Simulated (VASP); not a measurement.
## BN: band-structure calculation

- system: BN (I4/mmm, 2 atoms in the cell)
- method: DFT, PBE, plane waves, PAW (VASP 6.6.1)

The structure was built on a prototype by a generator. The geometry comes from this level: r2SCAN (a point of a series of strains). It belongs to a series of runs on one base structure; here: biaxial_xy strain +1.9%.

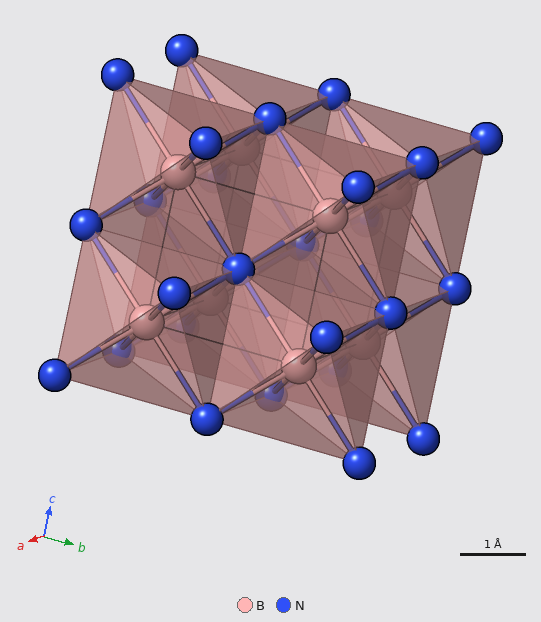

Fig. 1: The structure as given in the input (polyhedral view of the reduced cell, seen slightly off an axis; polyhedra are completed across the faces of the cell).

Key numbers:

- outcome: converged
- space group (tolerance 0.01 Å): I4/mmm (139)
- electrons treated: 8
- free energy: −13.9359 eV
- Fermi energy: 10.285 eV
- band gap: 0.65 eV
- pressure: −9.70 GPa
- largest force (length of the vector): under 0.001 eV/Å
- hardware: 1 CPU thread, shared host
- wall time: 7.9 s
- peak memory: 0.14 GiB

Notes:

The cell is under a tension of 9.7 GPa at this level, so it is not at its volume of zero pressure.

INCAR:
```
ENCUT = 520.000000
SIGMA = 0.020000
EDIFF = 1.00e-07
GGA = PE
PREC = Accurate
IBRION = -1
ISIF = 2
ISMEAR = -1
NBANDS = 11
NELM = 120
NSW = 0
LASPH = .TRUE.
LCHARG = .TRUE.
LELF = .TRUE.
LWAVE = .FALSE.
LREAL = .FALSE.
```

KPOINTS:
```
KPOINTS created by Atomic Simulation Environment
0
Gamma
12 12 12
0 0 0
```

KPOINTS_OPT:
```
special points
7
Reciprocal
0.0000000000 0.0000000000 0.0000000000 1
0.5000000000 0.0000000000 0.5000000000 1
0.6250000000 0.2500000000 0.6250000000 1
0.3750000000 0.3750000000 0.7500000000 1
0.5000000000 0.5000000000 0.5000000000 1
0.5000000000 0.2500000000 0.7500000000 1
0.0000000000 0.1666666667 -0.1666666667 1
```

POSCAR:
```
B  N
 1.0000000000000000
     0.0000000000000000    1.7786474624999999    1.7458259350000001
     1.7786474624999999    0.0000000000000000    1.7458259350000001
     1.7786474624999999    1.7786474624999999    0.0000000000000000
 B   N
   1   1
Cartesian
  0.0000000000000000  0.0000000000000000  0.0000000000000000
  1.7786474624999999  1.7786474624999999  1.7458259350000001
```

Launched with:
```bash
mpirun -np 1 vasp_std
```

OSZICAR:
```
N       E                     dE             d eps       ncg     rms          rms(c)
DAV:   1     0.117159687723E+02    0.11716E+02   -0.49707E+03  3690   0.730E+02
DAV:   2    -0.142331774532E+02   -0.25949E+02   -0.24556E+02  4234   0.156E+02
DAV:   3    -0.147497533581E+02   -0.51658E+00   -0.51517E+00  4273   0.186E+01
DAV:   4    -0.147503142540E+02   -0.56090E-03   -0.56087E-03  3979   0.636E-01
DAV:   5    -0.147503145226E+02   -0.26862E-06   -0.26851E-06  4210   0.149E-02    0.619E+00
DAV:   6    -0.139224197475E+02    0.82789E+00   -0.43854E+00  3955   0.107E+01    0.228E+00
DAV:   7    -0.139314423723E+02   -0.90226E-02   -0.72461E-02  3928   0.237E+00    0.153E+00
DAV:   8    -0.139360972368E+02   -0.46549E-02   -0.69853E-03  3820   0.628E-01    0.315E-01
DAV:   9    -0.139358546351E+02    0.24260E-03   -0.11329E-03  3948   0.176E-01    0.868E-02
DAV:  10    -0.139358633752E+02   -0.87400E-05   -0.45354E-05  4045   0.499E-02    0.691E-03
DAV:  11    -0.139358632689E+02    0.10629E-06   -0.12564E-06  4066   0.724E-03    0.341E-03
DAV:  12    -0.139358632978E+02   -0.28868E-07   -0.57719E-08  2841   0.216E-03
   1 F= -.13935863E+02 E0= -.13935863E+02  d E =-.195031E-09
       N       E                     dE             ncg
DAV:   1     0.136340998775E+04   -0.23067E+04      162
DAV:   2     0.117672591271E+04   -0.18668E+03      181
DAV:   3     0.117267306056E+04   -0.40529E+01      181
DAV:   4     0.117266867032E+04   -0.43902E-02      172
DAV:   5     0.117266866735E+04   -0.29712E-05      178
DAV:   6     0.117266866735E+04   -0.25218E-08      172
```

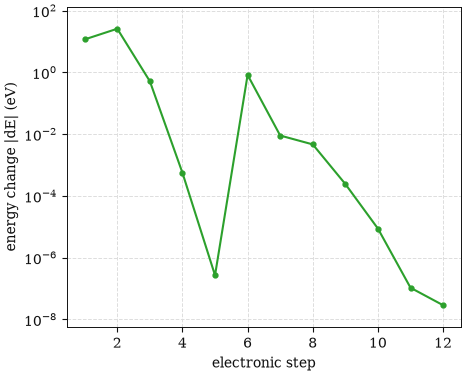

Fig. 2: Convergence of the self-consistent field: energy change |dE| against the electronic step. It takes 12 electronic steps. The density is held fixed in the first few steps, and dE rises again when its update begins.

Parts of OUTCAR:
```
k-points           NKPTS =    163   k-points in BZ     NKDIM =    163   number of bands    NBANDS=     11

   NELECT =       8.0000    total number of electrons

   dimension x,y,z NGX =    20 NGY =   20 NGZ =   20
   dimension x,y,z NGXF=    40 NGYF=   40 NGZF=   40

  energy-cutoff  :      520.00
  volume of cell :       11.05
      direct lattice vectors                 reciprocal lattice vectors
     0.000000000  1.778647462  1.745825935    -0.281112480  0.281112480  0.286397395
     1.778647462  0.000000000  1.745825935     0.281112480 -0.281112480  0.286397395
     1.778647462  1.778647462  0.000000000     0.281112480  0.281112480 -0.286397395

 k-points in reciprocal lattice and weights: KPOINTS created by Atomic Simulation Env
   0.00000000  0.00000000  0.00000000       0.001
   0.08333333  0.00000000  0.00000000       0.005
   0.16666667  0.00000000  0.00000000       0.005
   0.25000000  0.00000000  0.00000000       0.005
   0.33333333  0.00000000  0.00000000       0.005
   0.41666667 -0.00000000  0.00000000       0.005
   0.50000000  0.00000000  0.00000000       0.002
   0.08333333  0.08333333  0.00000000       0.001
   0.16666667  0.08333333  0.00000000       0.005
   0.25000000  0.08333333  0.00000000       0.005
   0.33333333  0.08333333  0.00000000       0.005
   0.41666667  0.08333333  0.00000000       0.005
   0.50000000  0.08333333  0.00000000       0.005
  -0.41666667  0.08333333  0.00000000       0.005
  -0.33333333  0.08333333  0.00000000       0.005
  -0.25000000  0.08333333  0.00000000       0.005
  -0.16666667  0.08333333  0.00000000       0.005
  -0.08333333  0.08333333  0.00000000       0.002
   0.16666667  0.16666667  0.00000000       0.001
   0.25000000  0.16666667  0.00000000       0.005
   0.33333333  0.16666667  0.00000000       0.005
   0.41666667  0.16666667  0.00000000       0.005
   0.50000000  0.16666667  0.00000000       0.005
  -0.41666667  0.16666667  0.00000000       0.005
  -0.33333333  0.16666667  0.00000000       0.005
  -0.25000000  0.16666667  0.00000000       0.005
  -0.16666667  0.16666667  0.00000000       0.002
   0.25000000  0.25000000  0.00000000       0.001
   0.33333333  0.25000000  0.00000000       0.005
   0.41666667  0.25000000  0.00000000       0.005
   0.50000000  0.25000000  0.00000000       0.005
  -0.41666667  0.25000000  0.00000000       0.005
  -0.33333333  0.25000000  0.00000000       0.005
  -0.25000000  0.25000000  0.00000000       0.002
   0.33333333  0.33333333  0.00000000       0.001
   0.41666667  0.33333333  0.00000000       0.005
   0.50000000  0.33333333  0.00000000       0.005
  -0.41666667  0.33333333  0.00000000       0.005
  -0.33333333  0.33333333  0.00000000       0.002
   0.41666667  0.41666667  0.00000000       0.001
   0.50000000  0.41666667  0.00000000       0.005
  -0.41666667  0.41666667  0.00000000       0.002
   0.50000000  0.50000000  0.00000000       0.001
   0.08333333  0.00000000  0.08333333       0.002
   0.16666667 -0.00000000  0.08333333       0.009
   0.25000000  0.00000000  0.08333333       0.009
   0.33333333  0.00000000  0.08333333       0.009
   0.41666667  0.00000000  0.08333333       0.009
   0.50000000 -0.00000000  0.08333333       0.009
  -0.41666667 -0.00000000  0.08333333       0.009
  -0.33333333  0.00000000  0.08333333       0.009
  -0.25000000  0.00000000  0.08333333       0.009
  -0.16666667 -0.00000000  0.08333333       0.009
  -0.08333333 -0.00000000  0.08333333       0.005
   0.25000000  0.16666667  0.08333333       0.005
   0.33333333  0.16666667  0.08333333       0.009
   0.41666667  0.16666667  0.08333333       0.009
   0.50000000  0.16666667  0.08333333       0.009
  -0.41666667  0.16666667  0.08333333       0.009
  -0.33333333  0.16666667  0.08333333       0.009
  -0.25000000  0.16666667  0.08333333       0.009
  -0.16666667  0.16666667  0.08333333       0.009
  -0.08333333  0.16666667  0.08333333       0.005
   0.33333333  0.25000000  0.08333333       0.005
   0.41666667  0.25000000  0.08333333       0.009
   0.50000000  0.25000000  0.08333333       0.009
  -0.41666667  0.25000000  0.08333333       0.009
  -0.33333333  0.25000000  0.08333333       0.009
  -0.25000000  0.25000000  0.08333333       0.009
  -0.16666667  0.25000000  0.08333333       0.005
   0.41666667  0.33333333  0.08333333       0.005
   0.50000000  0.33333333  0.08333333       0.009
  -0.41666667  0.33333333  0.08333333       0.009
  -0.33333333  0.33333333  0.08333333       0.009
  -0.25000000  0.33333333  0.08333333       0.005
   0.50000000  0.41666667  0.08333333       0.005
  -0.41666667  0.41666667  0.08333333       0.009
  -0.33333333  0.41666667  0.08333333       0.005
  -0.41666667  0.50000000  0.08333333       0.002
   0.16666667  0.00000000  0.16666667       0.002
   0.25000000  0.00000000  0.16666667       0.009
   0.33333333  0.00000000  0.16666667       0.009
   0.41666667  0.00000000  0.16666667       0.009
   0.50000000  0.00000000  0.16666667       0.009
  -0.41666667  0.00000000  0.16666667       0.009
  -0.33333333 -0.00000000  0.16666667       0.009
  -0.25000000 -0.00000000  0.16666667       0.009
  -0.16666667  0.00000000  0.16666667       0.005
   0.25000000  0.08333333  0.16666667       0.005
   0.33333333  0.08333333  0.16666667       0.009
   0.41666667  0.08333333  0.16666667       0.009
   0.50000000  0.08333333  0.16666667       0.009
  -0.41666667  0.08333333  0.16666667       0.005
   0.41666667  0.25000000  0.16666667       0.005
   0.50000000  0.25000000  0.16666667       0.009
  -0.41666667  0.25000000  0.16666667       0.009
  -0.33333333  0.25000000  0.16666667       0.009
  -0.25000000  0.25000000  0.16666667       0.009
  -0.16666667  0.25000000  0.16666667       0.009
  -0.08333333  0.25000000  0.16666667       0.005
   0.50000000  0.33333333  0.16666667       0.005
  -0.41666667  0.33333333  0.16666667       0.009
  -0.33333333  0.33333333  0.16666667       0.009
  -0.25000000  0.33333333  0.16666667       0.009
  -0.16666667  0.33333333  0.16666667       0.005
  -0.41666667  0.41666667  0.16666667       0.005
  -0.33333333  0.41666667  0.16666667       0.009
  -0.25000000  0.41666667  0.16666667       0.005
  -0.33333333  0.50000000  0.16666667       0.002
   0.25000000  0.00000000  0.25000000       0.002
   0.33333333  0.00000000  0.25000000       0.009
   0.41666667  0.00000000  0.25000000       0.009
   0.50000000  0.00000000  0.25000000       0.009
  -0.41666667 -0.00000000  0.25000000       0.009
  -0.33333333  0.00000000  0.25000000       0.009
  -0.25000000 -0.00000000  0.25000000       0.005
   0.33333333  0.08333333  0.25000000       0.005
   0.41666667  0.08333333  0.25000000       0.009
   0.50000000  0.08333333  0.25000000       0.009
  -0.41666667  0.08333333  0.25000000       0.009
  -0.33333333  0.08333333  0.25000000       0.009
  -0.25000000  0.08333333  0.25000000       0.009
  -0.16666667  0.08333333  0.25000000       0.005
  -0.41666667  0.33333333  0.25000000       0.005
  -0.33333333  0.33333333  0.25000000       0.009
  -0.25000000  0.33333333  0.25000000       0.009
  -0.16666667  0.33333333  0.25000000       0.009
  -0.08333333  0.33333333  0.25000000       0.005
  -0.33333333  0.41666667  0.25000000       0.005
  -0.25000000  0.41666667  0.25000000       0.009
  -0.16666667  0.41666667  0.25000000       0.005
  -0.25000000  0.50000000  0.25000000       0.002
   0.33333333  0.00000000  0.33333333       0.002
   0.41666667 -0.00000000  0.33333333       0.009
   0.50000000  0.00000000  0.33333333       0.009
  -0.41666667  0.00000000  0.33333333       0.009
  -0.33333333  0.00000000  0.33333333       0.005
   0.41666667  0.08333333  0.33333333       0.005
   0.50000000  0.08333333  0.33333333       0.009
  -0.41666667  0.08333333  0.33333333       0.009
  -0.33333333  0.08333333  0.33333333       0.009
  -0.25000000  0.08333333  0.33333333       0.005
   0.50000000  0.16666667  0.33333333       0.005
  -0.41666667  0.16666667  0.33333333       0.009
  -0.33333333  0.16666667  0.33333333       0.005
  -0.25000000  0.41666667  0.33333333       0.005
  -0.16666667  0.41666667  0.33333333       0.009
  -0.08333333  0.41666667  0.33333333       0.005
  -0.16666667  0.50000000  0.33333333       0.002
   0.41666667  0.00000000  0.41666667       0.002
   0.50000000  0.00000000  0.41666667       0.009
  -0.41666667  0.00000000  0.41666667       0.005
   0.50000000  0.08333333  0.41666667       0.005
  -0.41666667  0.08333333  0.41666667       0.009
  -0.33333333  0.08333333  0.41666667       0.005
  -0.41666667  0.16666667  0.41666667       0.005
  -0.33333333  0.16666667  0.41666667       0.009
  -0.25000000  0.16666667  0.41666667       0.005
  -0.08333333  0.50000000  0.41666667       0.002
   0.50000000  0.00000000  0.50000000       0.001
  -0.41666667  0.08333333  0.50000000       0.002
  -0.33333333  0.16666667  0.50000000       0.002
  -0.25000000  0.25000000  0.50000000       0.001

 E-fermi :  10.2850

 k-point     1 :       0.0000    0.0000    0.0000
  band No.  band energies     occupation
      1     -12.1270      2.00000
      2       8.7357      2.00000
      3       9.1609      2.00000
      4       9.1609      2.00000
      5      18.3361      0.00000
      6      21.2699      0.00000
      7      21.2699      0.00000
      8      22.2510      0.00000
      9      28.1691      0.00000
     10      28.1691      0.00000
     11      28.4568      0.00000

 k-point     2 :       0.0833    0.0000    0.0000
  band No.  band energies     occupation
      1     -11.9368      2.00000
      2       8.1353      2.00000
      3       8.9300      2.00000
      4       9.1349      2.00000
      5      18.5964      0.00000
      6      20.6517      0.00000
      7      20.9203      0.00000
      8      21.8094      0.00000
      9      27.6428      0.00000
     10      28.6612      0.00000
     11      28.8311      0.00000

 k-point     3 :       0.1667    0.0000    0.0000
  band No.  band energies     occupation
      1     -11.3708      2.00000
      2       6.1317      2.00000
      3       8.9051      2.00000
      4       9.0819      2.00000
      5      18.6455      0.00000
      6      19.2176      0.00000
      7      19.7552      0.00000
      8      21.5423      0.00000
      9      27.3203      0.00000
     10      30.0562      0.00000
     11      30.1524      0.00000

 k-point     4 :       0.2500    0.0000    0.0000
  band No.  band energies     occupation
      1     -10.4482      2.00000
      2       3.5745      2.00000
      3       8.9647      2.00000
      4       9.0547      2.00000
      5      17.5996      0.00000
      6      17.7810      0.00000
      7      18.3814      0.00000
      8      22.0396      0.00000
      9      27.9558      0.00000
     10      32.2302      0.00000
     11      32.2408      0.00000

 k-point     5 :       0.3333    0.0000    0.0000
  band No.  band energies     occupation
      1      -9.2225      2.00000
      2       0.9678      2.00000
      3       9.0886      2.00000
      4       9.0979      2.00000
      5      16.1859      0.00000
      6      16.4555      0.00000
      7      17.5246      0.00000
      8      22.5644      0.00000
      9      29.3615      0.00000
     10      34.9912      0.00000
     11      35.0644      0.00000

 [... the levels of 157 k-points are left out ...]

 k-point   163 :      -0.2500    0.2500    0.5000
  band No.  band energies     occupation
      1      -4.3929      2.00000
      2       0.8044      2.00000
      3       0.8044      2.00000
      4       2.8689      2.00000
      5      16.9558      0.00000
      6      17.7056      0.00000
      7      23.6468      0.00000
      8      23.6468      0.00000
      9      29.6368      0.00000
     10      29.6368      0.00000
     11      47.7193      0.00000

  Total       -0.7403784     -0.7403784     -0.5264529      0.0000000      0.0000000      0.0000000
  in kB     -107.3874742   -107.3874742    -76.3588619      0.0000000      0.0000000      0.0000000
  external PRESSURE =     -97.0446034 kB  Pullay stress =       0.0000000 kB

 POSITION                                       TOTAL-FORCE (eV/Angst)
 -----------------------------------------------------------------------------------
      0.00000      0.00000      0.00000        -0.000000      0.000000     -0.000000
      1.77865      1.77865      1.74583         0.000000     -0.000000      0.000000
 -----------------------------------------------------------------------------------
    total drift:                                0.000000      0.000000      0.000000

  FREE ENERGIE OF THE ION-ELECTRON SYSTEM (eV)
  ---------------------------------------------------
  free  energy   TOTEN  =       -13.9358632978 eV

  energy  without entropy=      -13.9358632976  energy(sigma->0) =      -13.93586330
```

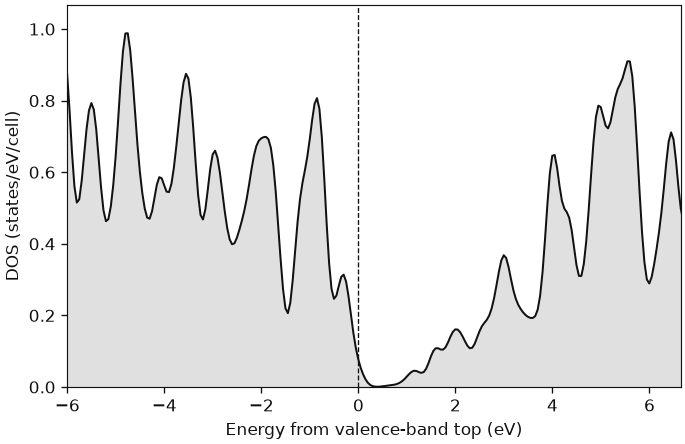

Fig. 3: Density of states (the curve is built from the levels of the k mesh with Gaussians 0.3 eV wide, which also blur the band edges), with energies from the valence-band top. There is a gap of 0.65 eV on the k-point mesh. Small ripples come from the finite k-point mesh.

Hardware: one MPI rank of Intel Xeon 6975P-C. The machine was shared with other jobs.
